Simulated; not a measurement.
**Geometry relaxation of In3GaN4 (part 2 of 2)**

In3GaN4 (P3m1, 8 atoms in the cell); DFT, r2SCAN, plane waves, PAW, no spin polarisation; cutoff 500 eV, 12×12×2 k-mesh, Fermi–Dirac smearing of 0.02 eV. The structure was built on a prototype by a generator; it need not be a known phase. The geometry comes from this level: PBE.

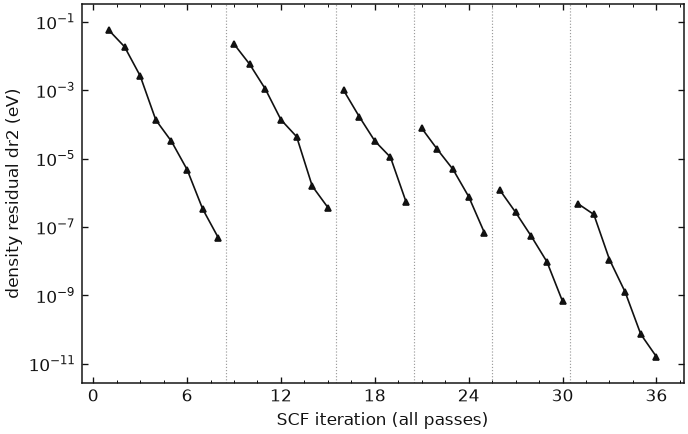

*Convergence of the self-consistent field: density residual dr2 against the SCF iteration. The dotted lines part the SCF passes of the relaxation: geometry steps, rejected trials and re-solves on a re-selected basis.*

The 6 passes take 5 to 8 iterations each, 36 in all.

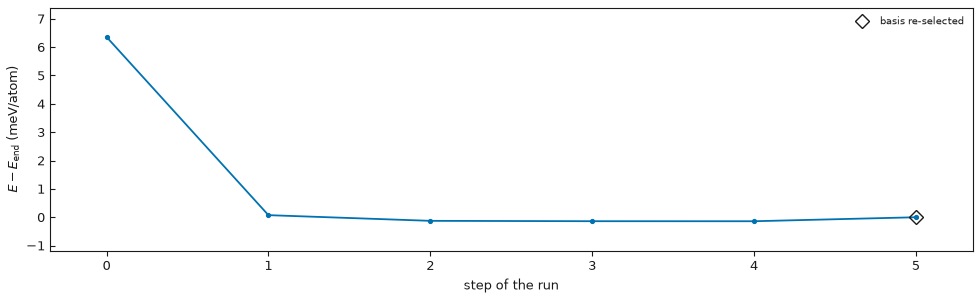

*Progress of the relaxation, step by step (the first geometry is step 0 here and step 1 in the log).*

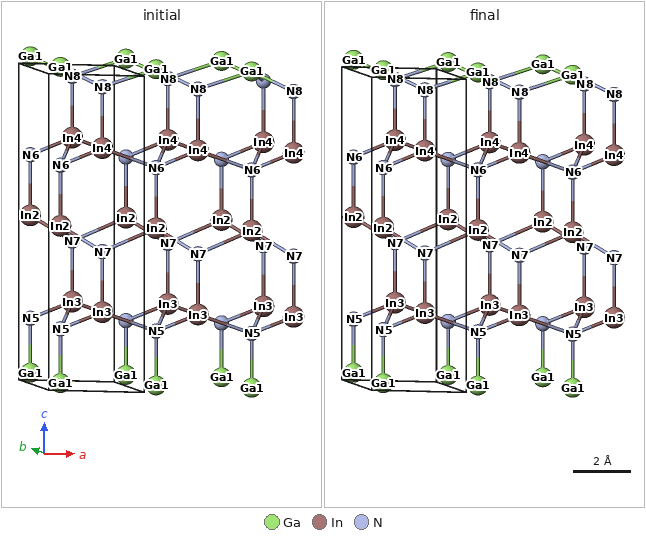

*Before (left) and after (right) the relaxation, at one scale (ball-and-stick view of the cell of the calculation, repeated 3 × 2 × 1, seen slightly off an axis).*

The largest move relative to the cell is that of N8, 0.005 Å. Largest moves by element: N 0.005 Å, In 0.003 Å, Ga 0.001 Å. The drawn cell changes as follows: a = b 3.490 → 3.455 Å (−1.0 %), c 11.367 → 11.248 Å (−1.0 %); the volume changes by −3.0 %. Distances before and after: Ga1–N5 1.952 → 1.927 Å, Ga1–N8 2.093 → 2.070 Å, In3–N5 2.151 → 2.129 Å, In2–N7 2.156 → 2.135 Å. The space group stays P3m1 (No. 156). The energy falls by 6.5 meV per atom in 4 geometry steps. Largest force component: 0.15 eV/Å at the start, 0.0035 eV/Å at the end. The pressure goes from −4.33 to 0.00 GPa. A last SCF at the same geometry on a re-selected plane-wave basis shifts the energy by +0.1 meV per atom. (Atoms are counted from 1 in the order of the input.)

```
basis re-selected at this cell: Δ(F+E_penalty+E_count) = +1.123e-3 eV, ΔP = -0.005 GPa vs the last step (what re-selecting the basis moved, of the pressure what is left beyond the Pulay correction that the steps carried, after the strain that the cell walked since its last selection, with what the two solves' SCF thresholds leave and, on support functions, any second-order correction that the steps lacked; it is no measure of the basis error at this ecutwfc). This SCF's stress stands 1.50e-2 GPa from its target on what of the cell is left free (relax.cell.stress_tol is 5.00e-2 GPa) and its largest allowed force component is 3.46e-3 eV/Å (relax.f_tol is 5.00e-3 eV/Å): within both
SCF converged after 6 iterations
Free energy (F): -22166.389175 eV
Harris-Foulkes:  -22166.389175 eV  (|F-HF|=1.46e-11)
Internal energy: -22166.389172 eV  (E = F + TS)
E sigma→0 (E₀):  -22166.389173 eV
Entropy (-TS):   -0.000003 eV (-0.000 meV/atom)
Fermi energy:    9.491085 eV
--- Per-component energies (eV) ---
  E_band       = -58.653158
  E_kinetic    = 1367.839493
  E_local      = -5875.202347  (includes V_loc(G=0)·N_el)
  E_nonlocal   = 1722.734983
  E_hartree    = 2429.564228
  E_xc         = -899.148377
  E_vxc        = -710.969672  (∫ρ·V_xc dr)
  E_paw        = -15087.934788  (= ΣΔE_a)
  E_vpaw       = -1466.062128  (= ΣTr[D̂ρ^β])
  E_aug_tail   = 0.000050  (compensation charges beyond the density's cutoff)
  E_vtau       = 43.878024  (kinetic-family band-sum trace: ∫τ·v_τ [+ j·A + Jᵃ·Aᵃ] dr)
  E_ewald      = -5826.367724
  E_core_change = 2.125309  (= ΣΔE_core)
  E_smearing   = -0.000003  (= −TS)
  E_closure    = -0.000000  (closes the sum)
  Σ components = -22166.389175   (vs F -22166.389175, Δ=0.00e0)
--- Forces (eV/Å), atoms counted from 1 ---
  atom   1  Ga     0.00000000     0.00000000     0.00207142
  atom   2  In    -0.00000000     0.00000000     0.00238502
  atom   3  In     0.00000000    -0.00000000     0.00219201
  atom   4  In     0.00000000    -0.00000000     0.00345818
  atom   5  N      0.00000000     0.00000000    -0.00216972
  atom   6  N      0.00000000     0.00000000    -0.00238947
  atom   7  N     -0.00000000    -0.00000000    -0.00257306
  atom   8  N      0.00000000    -0.00000000    -0.00295833
  max |Σ_I F_I| component: 1.60e-5 eV/Å
--- Stress (GPa, compression-positive) ---
        0.000051       0.000000      -0.000000
        0.000000       0.000051       0.000000
       -0.000000       0.000000      -0.015007
  P = ⅓ Tr σ = -0.0050 GPa (-0.050 kbar)
--- Relaxed structure (5 steps of the walk, 5 accepted, 1 SCFs on fresh bases) ---
  F+E_penalty+E_count = -22166.38917487 eV   max|allowed force component| = 3.456e-3 eV/Å   (the final SCF, on the basis selected at the relaxed cell)
  cell:  # Å, volume = 116.2885 Å³
    - [3.455071281111116, -2.857564469125917e-11, -3.635029491513456e-34]
    - [-1.7275356405308109, 2.9921795013425596, 4.588990510481557e-33]
    - [-1.1838076570239294e-33, 1.6573307198335012e-32, 11.248439055944722]
  atoms:
    - { symbol: Ga, position: [0.3333333333333333, 0.6666666666666666, 0.002338147220801123] }
    - { symbol: In, position: [0.3333333333333333, 0.6666666666666666, 0.4993048499987706] }
    - { symbol: In, position: [0.6666666666666667, 0.3333333333333333, 0.2398190890474958] }
    - { symbol: In, position: [0.6666666666666667, 0.3333333333333333, 0.7589859949782608] }
    - { symbol: N, position: [0.3333333333333333, 0.6666666666666666, 0.1736736106017526] }
    - { symbol: N, position: [0.3333333333333333, 0.6666666666666666, 0.6911605917965716] }
    - { symbol: N, position: [0.6666666666666667, 0.3333333333333333, 0.4316973544176258] }
    - { symbol: N, position: [0.6666666666666667, 0.3333333333333333, 0.9530203619387225] }
```

### Trajectory as extended XYZ (Å, eV, eV/Å), 6 frames, from step=1 to step=6
```
8
Lattice="3.4904 0.0000 0.0000 -1.7452 3.0227 0.0000 0.0000 0.0000 11.3669" Properties=species:S:1:pos:R:3:forces:R:3 step=1 energy=-22166.33831 pressure_GPa=-4.33
Ga    0.0000    2.0152    0.0256    0.0000   0.0000   0.1530
In    0.0000    2.0152    5.6763    0.0000   0.0000  -0.0370
In    1.7452    1.0076    2.7293    0.0000   0.0000  -0.0570
In    1.7452    1.0076    8.6252    0.0000   0.0000  -0.0448
N     0.0000    2.0152    1.9776    0.0000   0.0000  -0.0721
N     0.0000    2.0152    7.8553    0.0000   0.0000   0.0373
N     1.7452    1.0076    4.9088    0.0000   0.0000   0.0327
N     1.7452    1.0076   10.8281    0.0000   0.0000  -0.0122
8
Lattice="3.4558 0.0000 0.0000 -1.7279 2.9928 0.0000 0.0000 0.0000 11.2303" Properties=species:S:1:pos:R:3:forces:R:3 step=2 energy=-22166.38858 pressure_GPa=0.21
Ga    0.0000    1.9952    0.0245    0.0000   0.0000   0.0715
In    0.0000    1.9952    5.6065    0.0000   0.0000  -0.0064
In    1.7279    0.9976    2.6975    0.0000   0.0000  -0.0091
In    1.7279    0.9976    8.5177    0.0000   0.0000  -0.0092
N     0.0000    1.9952    1.9612    0.0000   0.0000  -0.1857
N     0.0000    1.9952    7.7606    0.0000   0.0000   0.0072
N     1.7279    0.9976    4.8516    0.0000   0.0000   0.0104
N     1.7279    0.9976   10.6939    0.0000   0.0000   0.1214
8
Lattice="3.4548 0.0000 0.0000 -1.7274 2.9920 0.0000 0.0000 0.0000 11.2499" Properties=species:S:1:pos:R:3:forces:R:3 step=3 energy=-22166.39019 pressure_GPa=-0.01
Ga    0.0000    1.9946    0.0240    0.0000   0.0000   0.0590
In    0.0000    1.9946    5.6177    0.0000   0.0000  -0.0056
In    1.7274    0.9973    2.6968    0.0000   0.0000   0.0159
In    1.7274    0.9973    8.5405    0.0000   0.0000  -0.0276
N     0.0000    1.9946    1.9536    0.0000   0.0000  -0.0358
N     0.0000    1.9946    7.7764    0.0000   0.0000   0.0022
N     1.7274    0.9973    4.8559    0.0000   0.0000   0.0032
N     1.7274    0.9973   10.7220    0.0000   0.0000  -0.0116
8
Lattice="3.4550 0.0000 0.0000 -1.7275 2.9921 0.0000 0.0000 0.0000 11.2500" Properties=species:S:1:pos:R:3:forces:R:3 step=4 energy=-22166.39029 pressure_GPa=-0.02
Ga    0.0000    1.9948    0.0265    0.0000   0.0000   0.0026
In    0.0000    1.9948    5.6170    0.0000   0.0000   0.0043
In    1.7275    0.9974    2.6980    0.0000   0.0000   0.0042
In    1.7275    0.9974    8.5383    0.0000   0.0000   0.0094
N     0.0000    1.9948    1.9541    0.0000   0.0000  -0.0065
N     0.0000    1.9948    7.7753    0.0000   0.0000  -0.0031
N     1.7275    0.9974    4.8566    0.0000   0.0000  -0.0044
N     1.7275    0.9974   10.7216    0.0000   0.0000  -0.0066
8
Lattice="3.4551 0.0000 0.0000 -1.7275 2.9922 0.0000 0.0000 0.0000 11.2484" Properties=species:S:1:pos:R:3:forces:R:3 step=5 energy=-22166.39030 pressure_GPa=0.00
Ga    0.0000    1.9948    0.0263    0.0000   0.0000   0.0021
In    0.0000    1.9948    5.6164    0.0000   0.0000   0.0024
In    1.7275    0.9974    2.6976    0.0000   0.0000   0.0022
In    1.7275    0.9974    8.5374    0.0000   0.0000   0.0035
N     0.0000    1.9948    1.9536    0.0000   0.0000  -0.0022
N     0.0000    1.9948    7.7745    0.0000   0.0000  -0.0024
N     1.7275    0.9974    4.8559    0.0000   0.0000  -0.0026
N     1.7275    0.9974   10.7200    0.0000   0.0000  -0.0030
8
Lattice="3.4551 0.0000 0.0000 -1.7275 2.9922 0.0000 0.0000 0.0000 11.2484" Properties=species:S:1:pos:R:3:forces:R:3 step=6 energy=-22166.38918 pressure_GPa=-0.00
Ga    0.0000    1.9948    0.0263    0.0000   0.0000   0.0021
In    0.0000    1.9948    5.6164    0.0000   0.0000   0.0024
In    1.7275    0.9974    2.6976    0.0000   0.0000   0.0022
In    1.7275    0.9974    8.5374    0.0000   0.0000   0.0035
N     0.0000    1.9948    1.9536    0.0000   0.0000  -0.0022
N     0.0000    1.9948    7.7745    0.0000   0.0000  -0.0024
N     1.7275    0.9974    4.8559    0.0000   0.0000  -0.0026
N     1.7275    0.9974   10.7200    0.0000   0.0000  -0.0030
```

The run was set up as follows.

### Input file
```yaml
crystal:
  lattice:
    - [3.4903622171, 0.0, 0.0]
    - [-1.7451811085, 3.0227423484, 0.0]
    - [0.0, 0.0, 11.3669435929]
  atoms:
    - { symbol: Ga, position: [0.3333333333, 0.6666666667, 0.0022526435] }
    - { symbol: In, position: [0.3333333333, 0.6666666667, 0.4993703865] }
    - { symbol: In, position: [0.6666666667, 0.3333333333, 0.2401044846] }
    - { symbol: In, position: [0.6666666667, 0.3333333333, 0.7587939237] }
    - { symbol: "N", position: [0.3333333333, 0.6666666667, 0.1739744184] }
    - { symbol: "N", position: [0.3333333333, 0.6666666667, 0.6910612325] }
    - { symbol: "N", position: [0.6666666667, 0.3333333333, 0.4318466033] }
    - { symbol: "N", position: [0.6666666667, 0.3333333333, 0.9525963075] }
kpoints:
  mp_grid: { grid: [12, 12, 2] }
hamiltonian:
  xc: r2scan
scf:
  occupations: { method: fermi_dirac, width: 0.02 }
relax:
  f_tol: 0.005
  cell: {}
```

Run as:
```bash
dft run input.yaml --threads 4 --pin off --max-ram 6451MiB --backend cpu --events-out ev --progress --plain --runs-dir out
```

### Summary

- outcome: converged
- space group (tolerance 0.01 Å): P3m1 (156)
- electrons treated: 72
- free energy: −22166.3892 eV
- Fermi energy: 9.491 eV
- pressure: 0.00 GPa
- final volume: 116.29 Å³
- largest force (length of the vector) at the end: 0.003 eV/Å
- final cell: a = 3.455 Å, b = 3.455 Å, c = 11.248 Å, α = 90.00°, β = 90.00°, γ = 120.00°
- hardware: 4 threads of Intel Xeon @ 2.50GHz (Skylake/Cascade Lake), 32 GiB of memory available, shared host
- wall time: 51 s (CPU time 3.3 min)
- peak memory: 0.83 GiB
